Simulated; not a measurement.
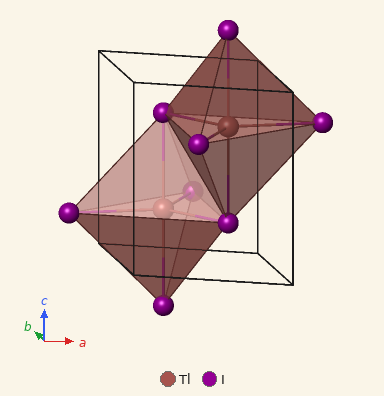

The crystal in a polyhedral representation, seen slightly off an axis. The wireframe shows the conventional unit cell. A few atoms beyond the faces are included.

TlI, space group P6_3/mmc (No. 194), a = 5.986 Å, b = 5.986 Å, c = 7.031 Å, α = 90.00°, β = 90.00°, γ = 120.00°. Its origin is a structure type filled with these elements by a generator (whether the compound takes this form wasn't checked). Earlier steps of the study may have refined or changed the cell and positions. A calculation with the program used it as input.

This one geometry was computed with an electronic-structure code (DFT, plane waves, PAW) at four levels of theory: r2SCAN, PBE, PBE with spin-orbit coupling and LDA. It was relaxed beforehand with r2SCAN.

> Which level gives the highest pressure at this volume, and what does that say about its equilibrium volume?

Highest: r2SCAN (0.0 GPa), PBE (0.3 GPa) and PBE with spin-orbit coupling (0.1 GPa), which points to the largest equilibrium volume. Lowest, with the smallest volume: LDA (-1.6 GPa). Levels within 0.5 GPa of each other can't be told apart.

> How does the band gap change with the level of theory?

PBE with spin-orbit coupling: a gap of 2.12 eV, direct; LDA: a gap of 2.63 eV, direct; PBE: a gap of 2.81 eV, direct; r2SCAN: a gap of 3.22 eV, direct.

> Collect the results in a table.

| level | cutoff (eV) | k-mesh of the run's cell | gap (eV) | pressure (GPa) |
| --- | --- | --- | --- | --- |
| r2SCAN | 500 | 6×6×4 | 3.22 | 0.0 |
| PBE | 420 | 6×6×4 | 2.81 | 0.3 |
| PBE with spin-orbit coupling | 420 | 6×6×4 | 2.12 | 0.1 |
| LDA | 420 | 6×6×4 | 2.63 | -1.6 |

Gaps are taken on the k-mesh, the band path or extra points of each run.

Run times: 4 timed runs behind this (inputs of 4 atoms) took 9.7 to 63 s of wall time each, on 2 threads (processor not recorded). For example: LDA single point, 9.7 s; PBE band structure, 30 s; r2SCAN single point, 34 s. This isn't a like-for-like benchmark. The program was a development build.
